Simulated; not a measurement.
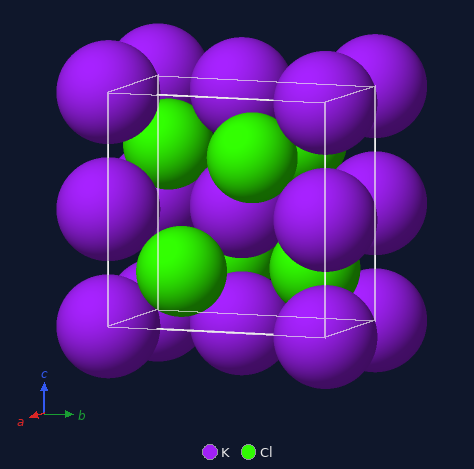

The image is a space-filling drawing of a crystal, viewed slightly off an axis. The parallelepiped is the conventional unit cell.

KCl, space group Cmcm (No. 63), a = 4.491 Å, b = 7.517 Å, c = 7.636 Å, α = 90.00°, β = 90.00°, γ = 90.00°. The starting point was a structure type filled with these elements by a generator (whether the compound takes this form wasn't checked). The cell was then strained or its atoms displaced on purpose. It was run through an electronic-structure code as a DFT input.

This one geometry was computed with an electronic-structure code (DFT, plane waves, PAW) at three levels of theory: r2SCAN, PBE and HSE06. It was relaxed with r2SCAN and then strained.

**How does the band gap change with the level of theory?**

PBE: a gap of 5.01 eV, direct; r2SCAN: a gap of 5.65 eV, direct; HSE06: a gap of 6.31 eV, direct.

**Collect the results in a table.**

| level | cutoff (eV) | k-mesh of the run's cell | gap (eV) | pressure (GPa) |
| --- | --- | --- | --- | --- |
| r2SCAN | 500 | 12×12×4 | 5.65 | -0.6 |
| PBE | 420 | 12×12×4 | 5.01 | 0.2 |
| HSE06 | 420 | 6×6×2 | 6.31 | -0.1 |

Gaps are taken on the k-mesh, the band path or extra points of each run.

Wall times with 4 atoms in the input: PBE single point, 7.1 s; r2SCAN single point, 13 s; HSE06 single point, 62 s. They ran on 4 threads (processor not recorded). This isn't a like-for-like benchmark. The program was a development build.
